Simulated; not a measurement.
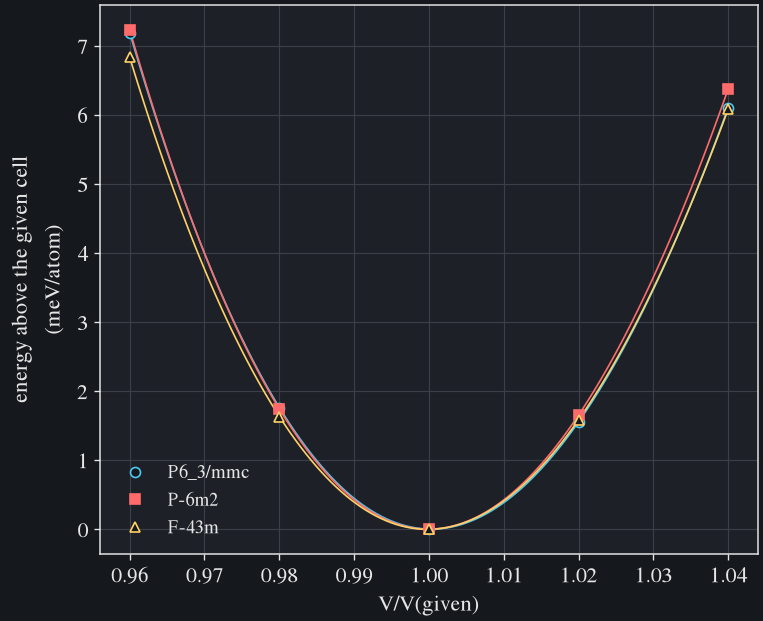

The figure shows the energy above the given cell against V/V(given), with one curve for each structure, for YbS. Each energy curve has its own zero, so the curves don't rank the structures.

Method: plane-wave density functional theory, PAW datasets, Gaussian smearing 0.05 eV: equation of state, the given cell scaled in volume with shape and atoms relaxed at each volume (as far as symmetry leaves them free); third-order Birch-Murnaghan fit. Level: PBEsol, no spin polarisation.

```
    setting   value
    PAW set  soft_2
wave cutoff  420 eV
```

Settings that differ: P6_3/mmc: k mesh 8×8×6; P-6m2: k mesh 10×10×8; F-43m: k mesh 8×8×8; V(given) differs: P6_3/mmc 25.49 Å³/atom, P-6m2 21.45 Å³/atom, F-43m 28.79 Å³/atom.

> Order the curves by fitted bulk modulus, smallest first.

F-43m 44.8, P6_3/mmc 51.9, P-6m2 63.3 GPa.

Time and hardware: 15 of the runs behind this (inputs of 2 to 4 atoms) took 1.9 to 22 s of wall time each (median 13 s), on 4 threads (processor not recorded). The program was a development build.
